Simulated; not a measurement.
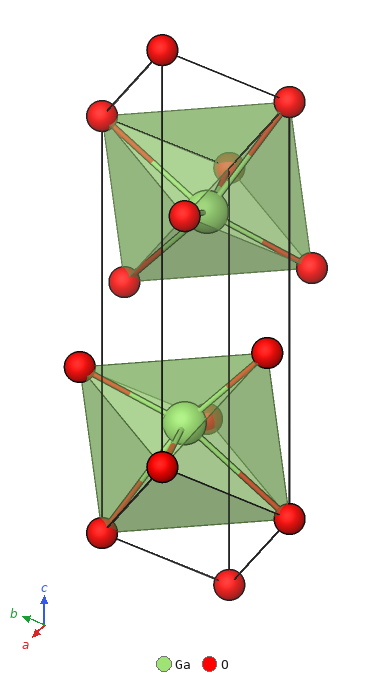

The crystal in a polyhedral representation, seen from a general direction. The parallelepiped is the conventional unit cell. A few atoms beyond the faces are included.

Ga2O3, space group P-3m1 (No. 164), a = 2.99 Å, b = 2.99 Å, c = 7.00 Å, α = 90.00°, β = 90.00°, γ = 120.00°.

Run with DFT, PBEsol, plane waves, PAW and these settings: plane-wave cutoff 420 eV, a 9×9×4 sampling of the Brillouin zone, no spin polarisation.

Question: What is the band gap, if any?

Answer: A semiconductor at this level, with a gap of 2.49 eV, direct.

Question: What is the electronic dielectric constant?

Answer: ε∞ averages 4.0.

Starting structure: a structure type filled with these elements by a generator (whether the compound takes this form wasn't checked). Earlier steps of the study may have refined or changed the cell and positions. It was run through an electronic-structure code as a DFT input.

Cost: the PBEsol phonon run behind this took 1.8 min on 2 threads of AMD EPYC 7R13 (Zen 3), with a peak memory of 1.3 GiB. The host was shared, so the time is rough. The program was a development build.
